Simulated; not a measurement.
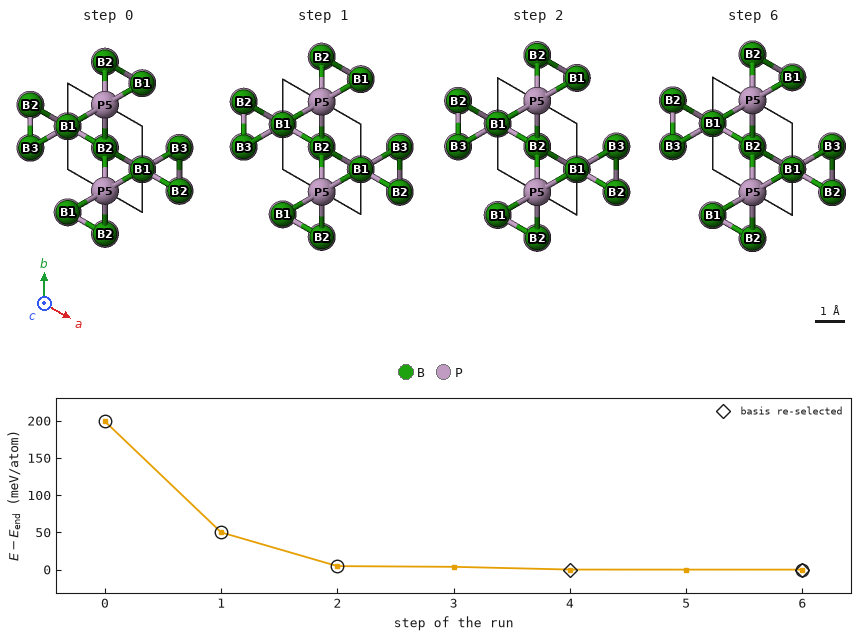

Frames of a relaxation of a crystal of BP (a generated structure, set up in P6_222) (coarse preliminary run), marked on the history of the run. Style: ball-and-stick. Shown: the cell of the calculation, along the c axis.

The calculation used an electronic-structure code, DFT PBE, scalar-relativistic, plane waves, PAW. Settings: plane-wave cutoff 420 eV; k-point mesh 6 × 6 × 4; occupations gaussian; smearing width 0.1 eV; no spin polarisation; cell and atoms relaxed; force threshold 0.04 eV/Å; at most 70 steps.

Describe the path.

Answer. No atom moves by more than 0.005 Å relative to the cell. The drawn cell changes as follows: a = b 3.068 → 3.278 Å (+6.8 %), c 6.720 → 6.994 Å (+4.1 %); the volume changes by +18.8 %. Among the contacts that change: B–P 1.899 → 2.011 Å. The space group stays P6_222 (No. 180). Over 4 accepted moves (6 points after the start) the energy falls by 199 meV per atom. All forces vanish by symmetry, so only the cell relaxes. Pressure: 41.41 GPa at the start and 0.01 GPa at the end. At 2 points the geometry stayed and the basis and grid were re-selected for the new cell (energy shift of 3.7 meV per atom at most each time). Energy changes below include the shifts from bases selected anew. From step 0 to 1: volume +9.1 %, energy −149 meV per atom. From step 1 to 2: volume +7.3 %, energy −45.3 meV per atom. From step 2 to 6: volume +1.5 %, energy −4.7 meV per atom.

Time and hardware: the PBE cell relaxation behind this (6 atoms in its input) took 22 s on one thread of Arm Neoverse V1, with a peak memory of 0.33 GiB. Command: `dft run input.yaml --threads 1 --pin off --max-ram 2560MiB --backend cpu --events-out ev --progress --plain --runs-dir out`. The host was shared with other jobs. The program was a development build.
